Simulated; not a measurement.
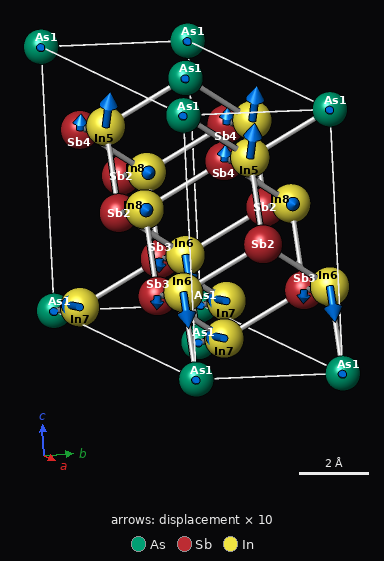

This is a relaxation of solid In₄Sb₃As (a generated structure, set up in Cm). The starting structure is drawn; blue arrows show the displacements (the part carried along by the change of the cell is left out), 10 times their true length.

The picture is a ball-and-stick view of the conventional cell (2 times the calculation's cell), seen slightly off an axis. Lengths and directions refer to the drawn axes.

Method: DFT, PBE, plane waves, PAW.

Input
```yaml
crystal:
  lattice:
    - [7.4003896837, -2.2313014439, 0.0]
    - [7.4003896837, 2.2313014439, 0.0]
    - [-1.345525397, 0.0, 7.6114410601]
  atoms:
    - { symbol: As, position: [0.0, 0.0, 0.0] }
    - { symbol: Sb, position: [0.5, 0.5, 0.5] }
    - { symbol: Sb, position: [0.75, 0.75, 0.25] }
    - { symbol: Sb, position: [0.25, 0.25, 0.75] }
    - { symbol: In, position: [0.4375, 0.4375, 0.8125] }
    - { symbol: In, position: [0.9375, 0.9375, 0.3125] }
    - { symbol: In, position: [0.1875, 0.1875, 0.0625] }
    - { symbol: In, position: [0.6875, 0.6875, 0.5625] }
kpoints:
  mp_grid: { grid: [6, 6, 4] }
hamiltonian:
  xc: pbe
scf:
  occupations: { method: fermi_dirac, width: 0.02 }
relax:
  f_tol: 0.005
  cell: {}
```

Launched with:
```bash
dft run input.yaml --threads 4 --pin off --max-ram 6451MiB --backend cpu --events-out ev --progress --plain --runs-dir out
```

**Atoms of which element are displaced furthest, and by how much?**

Indium: up to 0.15 Å, against 0.05 Å for antimony.

**What did the optimiser do to the structure, and how much energy did it gain?**

The largest move relative to the cell is that of In7, 0.15 Å along −a. Largest moves by element: In 0.15 Å, Sb 0.05 Å, As 0.02 Å. Cell: a 14.801 → 15.295 Å (+3.3 %), b 4.463 → 4.621 Å (+3.5 %), c 7.729 → 7.987 Å (+3.3 %), β 100.0° → 100.1°. Volume +10.5 %. Some distances before and after: Sb2–In5 2.733 → 2.901 Å, Sb3–In6 2.733 → 2.877 Å, Sb2–In6 2.733 → 2.871 Å, Sb2–In8 2.733 → 2.859 Å. Bond angles that change, for instance: As1–In5–As1 109.5° → 114.3°, In5–As1–In5 109.5° → 114.3°, Sb3–In7–Sb4 109.5° → 105.4°. The space group stays Cm (No. 8). Over 4 accepted moves (5 points after the start) the energy falls by 72.9 meV per atom. The largest force component goes from 1 to 0.0045 eV/Å. Pressure: 5.32 GPa at the start and −0.02 GPa at the end. At 1 point the geometry stayed and the basis and grid were re-selected for the new cell (energy shift of 0.6 meV per atom at most each time).

Run time: the PBE relaxation behind this (8 atoms in its input) took 61 s on 4 threads of Intel Xeon 6975P-C (Granite Rapids), with a peak memory of 1.2 GiB. The host was shared, so the time is rough. The program was a development build.
